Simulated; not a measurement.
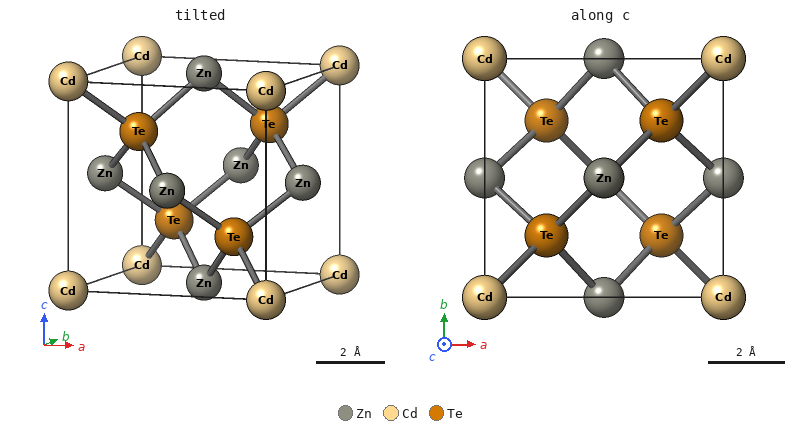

The figure gives a ball-and-stick picture of the atoms, viewed slightly off an axis and along the c axis. Atoms at the boundary of the conventional unit cell (the box) are drawn once for each face, edge or corner they touch. Cell: a = 6.29 Å, b = 6.29 Å, c = 6.29 Å, α = 90.00°, β = 90.00°, γ = 90.00°.

The cell started as a structure type filled with these elements by a generator (whether the compound takes this form wasn't checked). Earlier steps of the study, as a rule a relaxation of our own, may have changed the cell and positions, so they can lie some per cent off the listed ones. An electronic-structure calculation with the program was run on it.

Question: Characterise what is shown.

Answer: The material is Zn₃CdTe₄. Its lattice is primitive cubic, its space group P-43m (No. 215). One cell contains 3 Zn, 1 Cd, 4 Te, 8 atoms in all. The coordination shell of Zn holds four Te in a tetrahedral arrangement at about 2.7 Å. The coordination shell of Cd holds four Te in a tetrahedral arrangement at about 2.8 Å. Each Te is bonded to three Zn and one Cd in a tetrahedral arrangement (about 2.7 Å to Zn, 2.8 Å to Cd). The bonds build a three-dimensional framework.

The calculation used DFT LDA, scalar-relativistic, plane waves, PAW, with an energy cutoff of 420 eV, k-point mesh 4×4×4, Gaussian smearing of 0.02 eV, no spin polarisation.

Question: Is it conducting or gapped at this level?

Answer: A semiconductor at this level, with a gap of 0.65 eV, direct.

Question: What does a Bader analysis give?

Answer: Zn +0.47 e; Cd +0.42 e; Te -0.46 e.

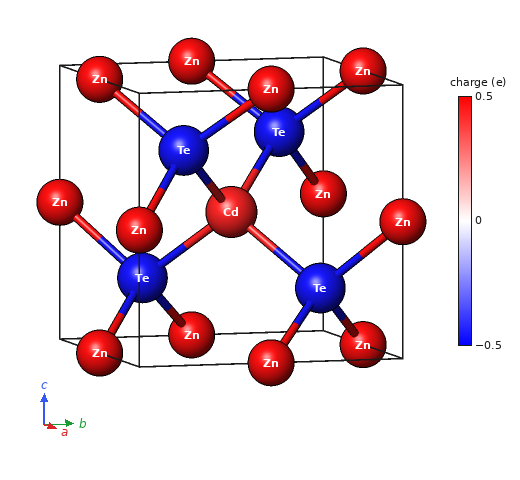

The atoms coloured by those charges. The run's cell of 8 atoms is drawn, so axes and origin can differ from the first picture.

Question: Is the structure in equilibrium?

Answer: No. The largest force is 0.02 eV/Å. The pressure is -3.9 GPa, so the cell would contract.

The LDA single point behind this (8 atoms in its input) needed 67 s on 4 threads of Arm Neoverse V1, with a peak memory of 1.3 GiB. Launch command: `dft run input.yaml --threads 4 --pin off --max-ram 8192MiB --backend cpu --events-out ev --progress --plain --runs-dir out`. The host was shared with other jobs. The program was a development build.
